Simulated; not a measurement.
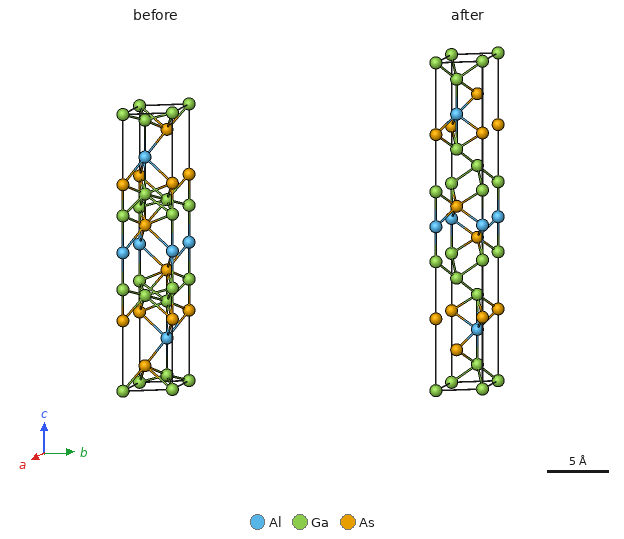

The structure of crystalline AlGa3As2 (a generated structure, set up in R-3m) (coarse preliminary run) before (left) and after (right) a relaxation, at one scale.

Style: ball-and-stick. Shown: the conventional cell (3 times the calculation's cell), slightly off an axis. Lengths and directions refer to the drawn axes.

Method: DFT PBE, scalar-relativistic, plane waves, PAW. Set-up: plane-wave cutoff 420 eV; k-point mesh 6 × 6 × 6; occupations gaussian; smearing width 0.1 eV; no spin polarisation; cell and atoms relaxed; force threshold 0.04 eV/Å; at most 70 steps.

What changed between the two?

Answer. The largest moves relative to the cell, 0.96 Å, are those of As atoms. By element the largest moves are As 0.96 Å, Ga 0.74 Å. Al stays in place. Cell: a = b 4.143 → 3.899 Å (−5.9 %), c 23.158 → 27.439 Å (+18.5 %). Volume +4.9 %. Among the contacts that change: As–Ga 2.604 → 4.784 Å, Ga–Ga 2.842 → 3.986 Å, As–Ga 3.016 → 3.863 Å, Al–As 3.133 → 2.669 Å. Near contacts open: As–Ga (2.60 → 4.78 Å). Bond angles that change, for instance: Ga–Ga–Ga 111.1° → 88.7°, Ga–Ga–Ga 68.9° → 91.3°, Ga–Ga–As 71.9° → 89.4°. The space group stays R-3m (No. 166). After 10 accepted moves (13 points after the start) the energy has fallen by 579 meV per atom. Largest force component: 1.9 eV/Å at the start, 0.0064 eV/Å at the end. The pressure goes from 14.56 to 0.04 GPa. The line search rejected the trial step at point 9 of the run, counted from 0. The SCF was repeated twice at an unchanged geometry on a basis and grid sized afresh for the cell, which shifted the energy by 4.1 meV per atom at most. Cost: 2.8 min on 1 thread of AMD EPYC 7R43 64-Core Processor (Zen 3), on a shared host, peak memory 0.53 GiB.
